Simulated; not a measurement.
LaP

The calculation's input:

```
crystal:
  lattice:
    - [0.0, 3.3164089844, 3.4490653438]
    - [3.3164089844, 0.0, 3.4490653438]
    - [3.3164089844, 3.3164089844, 0.0]
  atoms:
    - { symbol: La, position: [0.0, 0.0, 0.0] }
    - { symbol: P, position: [0.25, 0.25, 0.25] }
kpoints:
  mp_grid: { grid: [4, 4, 4] }
  band_path:
    path:
      - [0.0, 0.0, 0.0]
      - [-0.5, -0.5, 0.0]
      - [-0.375, -0.375, 0.25]
      - [-0.375, 0.0, 0.375]
      - [0.0, 0.0, 0.5]
      - [-0.5, -0.25, 0.25]
      - [0.286458, -0.5, -0.213542]
      - [0.390625, 0.390625, 0.0]
    npoints: 1
hamiltonian:
  xc: hse06
scf:
  occupations: { method: fixed }
  n_extra_bands: 4
output:
  forces: true
  stress: true
  eigenvalues: true
  write_density: true
  write_potential: true
  elf: true
  volumetric_format: npy
```

Run with:

```sh
dft run input.yaml --threads 4 --pin off --max-ram 4608MiB --backend cpu --events-out ev --progress --plain --runs-dir out
```

Below, planes, directions and counts refer to the conventional cell (a = 4.69 Å, b = 4.69 Å, c = 6.90 Å, α = 90.00°, β = 90.00°, γ = 90.00°).

Space group I-4m2; started from the zincblende prototype, which need not be the ambient phase; changed on purpose from its base cell (uniaxial z strain +4.0%); computed pressure about −2 GPa in this cell.

Method: DFT, HSE06, plane waves, PAW.

What will maps of the valence pseudo-density and electron localisation function show?

La–P (2.91 Å): the density is about 0.29 e/Å³ at the midpoint; the ELF peaks at about 0.85 in the valence shell of P, 0.9 Å from its nucleus, and drops to about 0.25 between the two atoms.

Does the calculation give a band gap?

It is gapped, with a Kohn–Sham gap of 2.1 eV on the k-point mesh (the band edges may lie off the mesh, which would make the gap smaller).

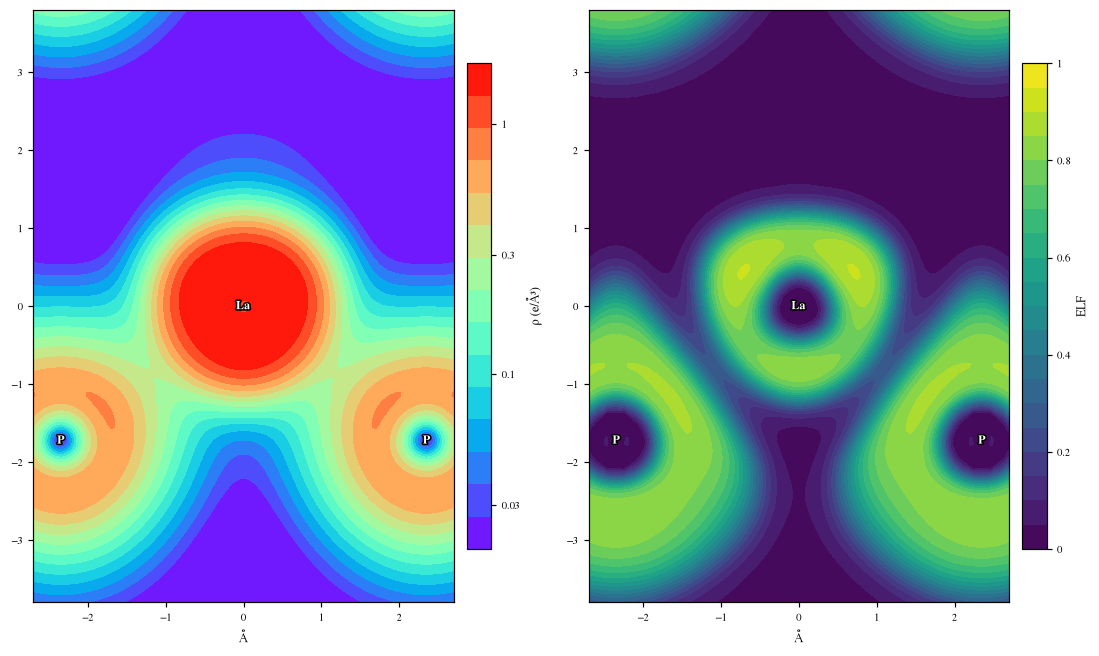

Computed valence pseudo-density and electron localisation function on the (100) plane of the conventional cell, in this order. 

Run time: the HSE06 single point behind this (2 atoms in its input) took 25 s of wall time on 4 threads of Arm Neoverse V1, with a peak memory of 0.94 GiB. The host was shared, and the program was a development build.
